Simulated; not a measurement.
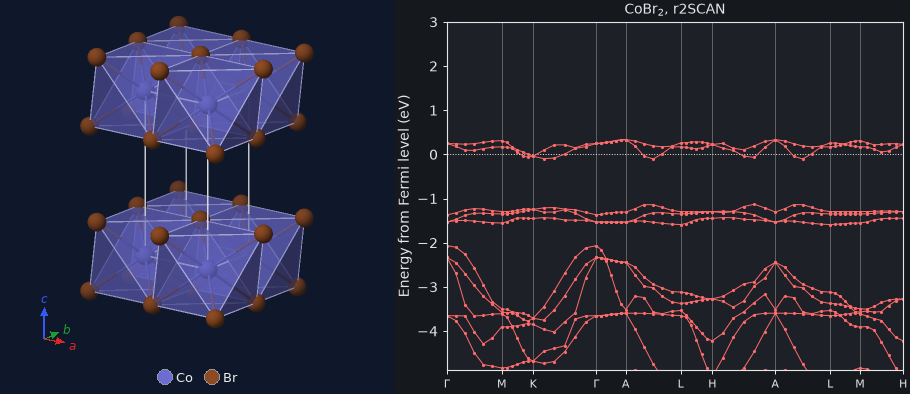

Describe the figure.

Band structure of CoBr₂, space group P-3m1 (No. 164), 3 atoms in the cell, a structure borrowed from another compound, beside the structure. Computed with an electronic-structure code: DFT with r2SCAN, PAW plane waves, no spin polarisation, 10×10×6 k mesh, 500 eV cutoff. Energies are counted from the Fermi level. The path runs straight from each named point to the next. The path has few k points, so lines between them are rough.

A metal: bands cross the Fermi level along this path. At L the nearest levels lie 1.29 eV below and 0.17 eV above the Fermi level.

The run has no spin polarisation, so a magnetic state may lie lower. The structure was built from a prototype or by substitution, so it need not be a known phase. The atoms aren't at rest in this cell (largest force 1.1 eV/Å), so the relaxed material can differ. The cell is at −8 GPa in this functional.

Run time: the run behind this (3 atoms in its input) took 51 s (wall time) on one thread (processor not recorded). The program was a development build.
